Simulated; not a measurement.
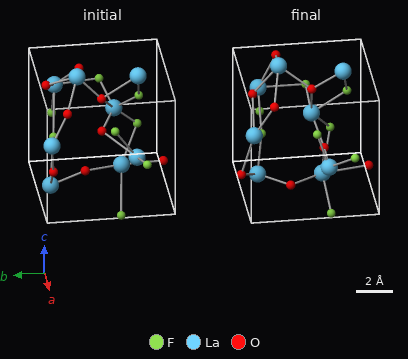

The structure of an amorphous cell of composition LaOF (coarse preliminary run) before (left) and after (right) a relaxation, at one scale.

A ball-and-stick model of the cell of the calculation (origin shifted), seen from a free direction.

All numbers below come from DFT PBEsol, scalar-relativistic, plane waves, PAW.

The input:
```yaml
crystal:
  lattice:
    - [7.3858273521, 0.0, 0.0]
    - [0.0, 7.3858273521, 0.0]
    - [0.0, 0.0, 7.3858273521]
  atoms:
    - { symbol: F, position: [0.4197493037, 0.9915084577, 0.0718662113] }
    - { symbol: F, position: [0.9968382247, 0.2117291392, 0.3442010656] }
    - { symbol: F, position: [0.2110011937, 0.1450214659, 0.6506514213] }
    - { symbol: F, position: [0.7542201458, 0.7200480007, 0.1572775358] }
    - { symbol: F, position: [0.2051592272, 0.8929468819, 0.3361324979] }
    - { symbol: F, position: [0.5396931885, 0.3192248019, 0.3131744022] }
    - { symbol: F, position: [0.8155562679, 0.0610497548, 0.0453757338] }
    - { symbol: F, position: [0.5334863263, 0.6737748031, 0.8214056937] }
    - { symbol: La, position: [0.1737983528, 0.6329929541, 0.5426996492] }
    - { symbol: La, position: [0.0358705443, 0.4177259708, 0.0603114818] }
    - { symbol: La, position: [0.6002898183, 0.2124068332, 0.0775579481] }
    - { symbol: La, position: [0.8702905704, 0.1916882446, 0.7222298409] }
    - { symbol: La, position: [0.5200981484, 0.0186477931, 0.5829493911] }
    - { symbol: La, position: [0.0618491121, 0.9446671068, 0.0461058478] }
    - { symbol: La, position: [0.7817549486, 0.7328616904, 0.5346550466] }
    - { symbol: La, position: [0.4461830014, 0.6548061888, 0.2327346235] }
    - { symbol: O, position: [0.2375565003, 0.2553532687, 0.963145145] }
    - { symbol: O, position: [0.2283300958, 0.4304515458, 0.2417766276] }
    - { symbol: O, position: [0.5077647399, 0.2911387635, 0.8274759641] }
    - { symbol: O, position: [0.1488729612, 0.6764688163, 0.0672315789] }
    - { symbol: O, position: [0.0679682708, 0.4965807237, 0.7545401036] }
    - { symbol: O, position: [0.9553834749, 0.8773118675, 0.7788680106] }
    - { symbol: O, position: [0.4844710138, 0.6668613257, 0.4844255932] }
    - { symbol: O, position: [0.7656988742, 0.4592929972, 0.6312717383] }
basis:
  ecutwfc: 420
kpoints:
  mp_grid: { grid: [1, 1, 1] }
hamiltonian:
  xc: pbesol
scf:
  occupations: { method: gaussian, width: 0.1 }
  convergence: { dr2_threshold: 0.0001 }
output:
  forces: true
  stress: false
  eigenvalues: true
relax:
  adjacent_minimum: "off"
  f_tol: 0.3
  max_steps: 10
```

Run as
```bash
dft run input.yaml --threads 8 --pin off --max-ram 14336MiB --backend cpu --events-out ev --progress --plain --runs-dir out
```

Question: Describe what moved and what it gained.

Answer: The relaxation stopped without meeting its thresholds, so the last structure isn't shown to be converged. It used up its limit of 10 steps. The largest move is that of O19, 1.40 Å along [1 −2 −2]. Largest moves by element: O 1.40 Å, La 1.27 Å, F 0.68 Å. The lattice vectors keep their values. Among the contacts that change: F8–La13 3.098 → 4.541 Å, La9–O20 3.892 → 2.669 Å, F1–La13 3.852 → 2.673 Å, La13–La15 2.884 → 4.008 Å. New near contacts form: F1–La13 (3.85 → 2.67 Å), La9–O20 (3.89 → 2.67 Å). Near contacts open: F8–La13 (3.10 → 4.54 Å). Bond angles that change, for instance: O19–La13–O23 152.7° → 90.9°, La9–O23–La15 159.1° → 108.1°, La13–O23–La15 70.0° → 120.1°. The energy falls by 27.418 eV per cell of the calculation in 9 geometry steps. The largest force component goes from 11 to 1.1 eV/Å. Cost: 11 s on 8 threads of Arm Neoverse V2, with other jobs on the host, peak memory 0.54 GiB.

Limits of the set-up: the periodic images lie only 7.4 Å apart, so the values are limited by the cell's size.
